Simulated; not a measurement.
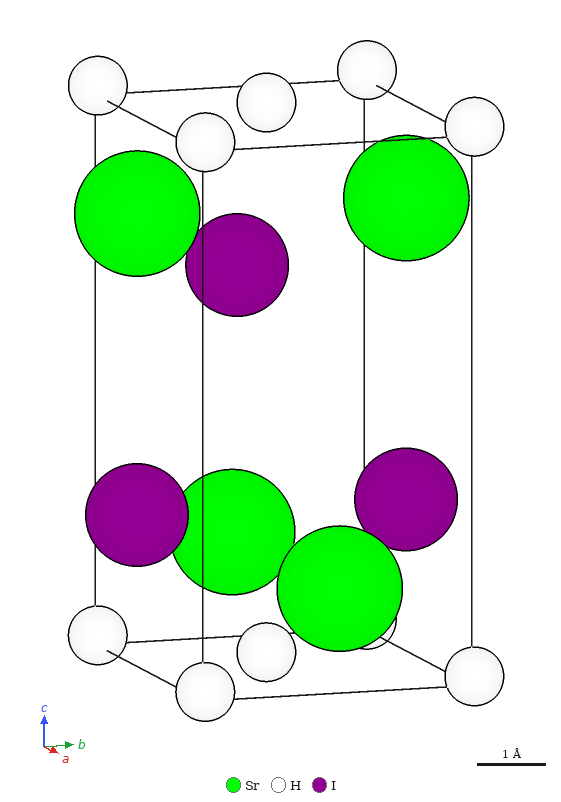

Crystal structure, spheres-only style, seen slightly off an axis. The lines enclose the simulation cell; boundary atoms appear with their images.

```
CELL_PARAMETERS angstrom
4.26100 0.06343 0.00130
0.06343 4.22536 -0.03999
0.00250 -0.07730 8.29091
ATOMIC_POSITIONS crystal
Sr 0.02287 0.49989 0.19263
Sr 0.48320 0.96299 0.83456
H 0.01581 0.00307 0.01804
H 0.50471 0.43426 0.02549
I 0.07824 0.49589 0.68427
I 0.48794 0.96007 0.28683
```

Electronic-structure method: DFT, PAW plane waves, PBEsol. Parameters: a cutoff energy of 420 eV, 4×4×2 k-mesh, Fermi-Dirac smearing of 0.046 eV, no spin polarisation.

Q: How charged are the atoms, by the Bader scheme?

A: Sr +1.41 e; H -0.67 e; I -0.74 e.

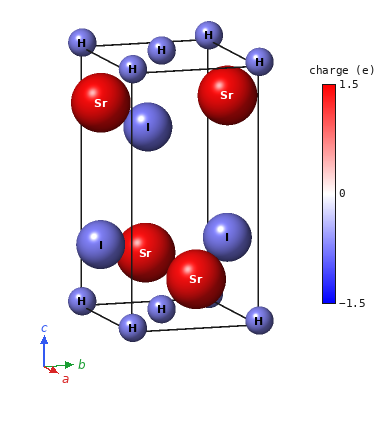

The atoms coloured by those charges.

Note that this is a generated cell, made by putting these elements into a known structure type (the compound may or may not exist in this form), with the atoms shaken, and that it hasn't been relaxed. A calculation with the program used it as input.

At this level of theory the cell isn't at rest (force components up to 1.7 eV/Å), so its distances can differ from those at equilibrium, the more so the softer the solid.

The run behind this (6 atoms in its input) took 36 s (wall time) on one thread (processor not recorded). The program was a development build.
